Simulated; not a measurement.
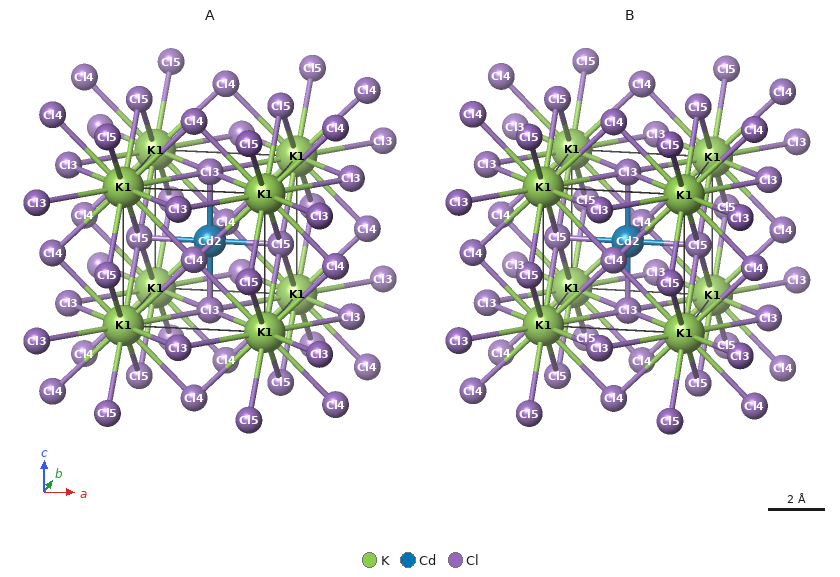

Two geometries of crystalline KCdCl₃ (built on the cubic perovskite type) at its r2SCAN-relaxed geometry: one is the relaxed structure, the other was perturbed away from it. A ball-and-stick model of the cell of the calculation, seen slightly off an axis.

These are results of an electronic-structure code, DFT, r2SCAN, plane waves, PAW, not measurements. Set-up: plane-wave cutoff 500 eV; k-point mesh 6 × 6 × 6; occupations fixed; no spin polarisation.

Which is the distorted one, and what does the distortion cost?

Structure A is the perturbed one. The cell is strained by +2.5 % along [1 1 0], −2.5 % along [1 −1 0], none along the third axis (volume −0.1 %). The atoms were relaxed with r2SCAN under that strain, and this is a single point on that geometry. Among the bonded contacts that change: Cl–K 3.671 → 3.579 to 3.762 Å. The space group (tolerance 0.01 Å) goes from Pm-3m (No. 221) to Cmmm (No. 65). It costs 2.5 meV per atom. Pressure: 0.0 GPa before, 0.0 GPa after. The principal stresses (compression positive) are 0.6 GPa along [1 −1 0], −0.5 GPa along [1 1 0], none along the third axis. All forces vanish by symmetry. The band gap: 2.57 eV before, 2.53 eV after.

Run times: of two timed runs behind this (r2SCAN single point; inputs of 5 atoms), the shorter needed 4.5 s of wall time and the longer 8.9 s, on 4 threads of Arm Neoverse V1. Launch command: `dft run input.yaml --threads 4 --pin off --max-ram 4608MiB --backend cpu --events-out ev --progress --plain --runs-dir out`. The hosts were shared with other jobs. The program was a development build.
